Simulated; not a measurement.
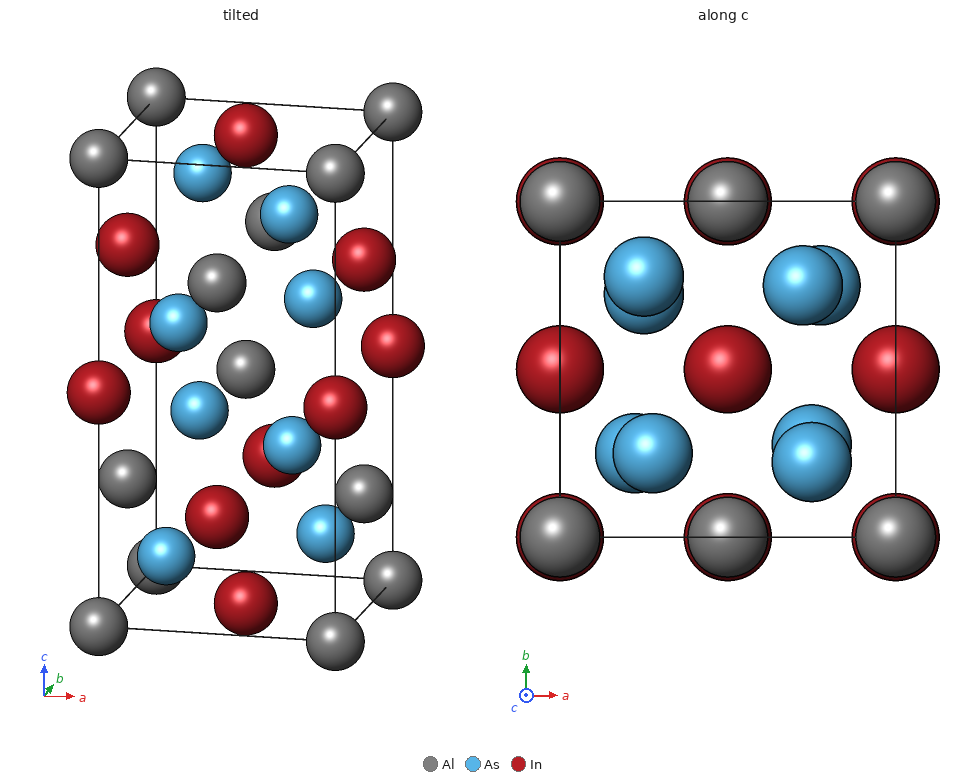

The figure gives a spheres-only picture of the atoms, viewed slightly off an axis and along the c axis. One conventional unit cell is framed, with atoms on its boundary repeated.

AlInAs$_{2}$, chalcopyrite, space group I-42d (No. 122), a = 5.891 Å, b = 5.891 Å, c = 11.731 Å, α = 90.00°, β = 90.00°, γ = 90.00°. The structure comes from a structure type filled with these elements by a generator (whether the compound takes this form wasn't checked). Earlier steps of the study may have refined or changed the cell and positions. The program was used for an electronic-structure calculation on it.

This one geometry was computed with an electronic-structure code (DFT, plane waves, PAW) at five levels of theory: PBE0, PBE with spin-orbit coupling, r2SCAN, PBE and HSE06. It was relaxed beforehand with r2SCAN.

Which level gives the highest pressure at this volume, and what does that say about its equilibrium volume?

Answer. Highest: PBE with spin-orbit coupling (1.9 GPa) and PBE (2.0 GPa), which points to the largest equilibrium volume. Lowest, with the smallest volume: PBE0 (-0.1 GPa), r2SCAN (0.0 GPa) and HSE06 (0.0 GPa). Levels within 0.5 GPa of each other can't be told apart.

How does the band gap change with the level of theory?

Answer. PBE with spin-orbit coupling: a gap of 0.69 eV, direct; PBE: a gap of 0.78 eV, direct; r2SCAN: a gap of 1.30 eV, direct; HSE06: a gap of 1.57 eV, direct; PBE0: a gap of 2.16 eV, direct.

Collect the results in a table.

Answer.
| level | cutoff (eV) | k-mesh of the run's cell | gap (eV) | pressure (GPa) |
| --- | --- | --- | --- | --- |
| PBE0 | 420 | 4×4×4 | 2.16 | -0.1 |
| PBE with spin-orbit coupling | 420 | 6×6×6 | 0.69 | 1.9 |
| r2SCAN | 500 | 6×6×6 | 1.30 | 0.0 |
| PBE | 420 | 6×6×6 | 0.78 | 2.0 |
| HSE06 | 420 | 4×4×4 | 1.57 | 0.0 |

Gaps are taken on the k-mesh, the band path or extra points of each run.

Run times: 5 timed runs behind this (inputs of 8 atoms) took 27 s to 2.1 min of wall time each (median 29 s), on 2 threads of AMD EPYC 7R13 (Zen 3), plus one NVIDIA H100 GPU for 3 of the runs. Among them: r2SCAN single point, 27 s on 2 threads; PBE band structure, 29 s on 2 threads; PBE0 single point, 2 min on one NVIDIA H100 GPU, with 2 threads; HSE06 single point, 2.1 min on one NVIDIA H100 GPU, with 2 threads. This isn't a like-for-like benchmark. The hosts were shared, so the times are rough. The program was a development build.
